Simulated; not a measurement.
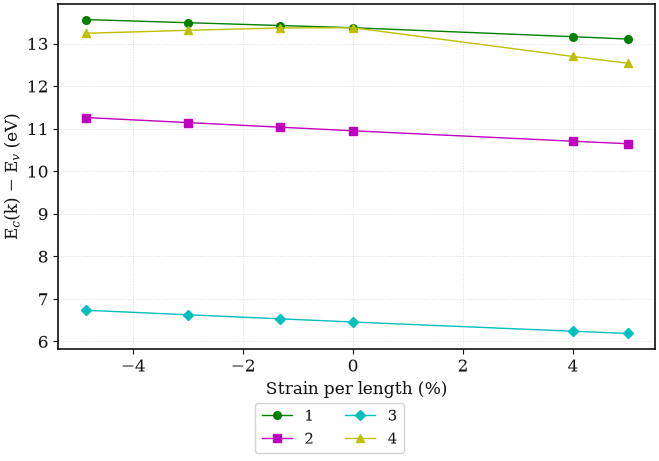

Lowest conduction level at each named k point, counted from the valence-band top at Γ. The curves are numbered.

System: rocksalt NaF, space group Fm-3m (No. 225), 2 atoms in the primitive cell, relaxed with r2SCAN; unstrained, cubic a = 4.594 Å. The cell is strained along x with the other two lengths held; symmetry fixes the atoms. Points keep the names of the unstrained cell; those that the strain makes unlike carry their directions on the cubic axes x, y, z. Method: PBE, built-in PAW set, no spin polarisation, no spin-orbit coupling, 10×10×10 k mesh, 420 eV cutoff, Fermi-Dirac smearing of 0.02 eV.

**Which curve belongs to which k point: L, X [010]/[001], X [100] and Γ?**

1 is X [010]/[001]; 2 is L; 3 is Γ; 4 is X [100]. Γ falls by 0.54 eV, L falls by 0.61 eV, X [100] goes from 13.24 through a maximum of 13.37 eV near 0 % to 12.54 eV and X [010]/[001] falls by 0.46 eV.

**Which of these conduction levels is lowest, and does that change?**

The lowest is the one at Γ, over the whole range, so among these points the gap stays direct.

The strain splits the threefold valence top at Γ, and levels count from its highest part. LDA, GGA and most meta-GGA functionals understate gaps.

Cost: 6 timed runs behind this (PBE single point; inputs of 2 atoms) needed 0.71 to 2.1 s of wall time each (median 1.2 s), on 2 to 4 threads of Arm Neoverse N1 or Arm Neoverse V1 (where recorded). Launch command of the longest: `dft run input.yaml --threads 2 --pin off --max-ram 2211MiB --backend cpu --events-out ev --progress --plain --runs-dir out`. Some hosts were shared with other jobs. The program was a development build.
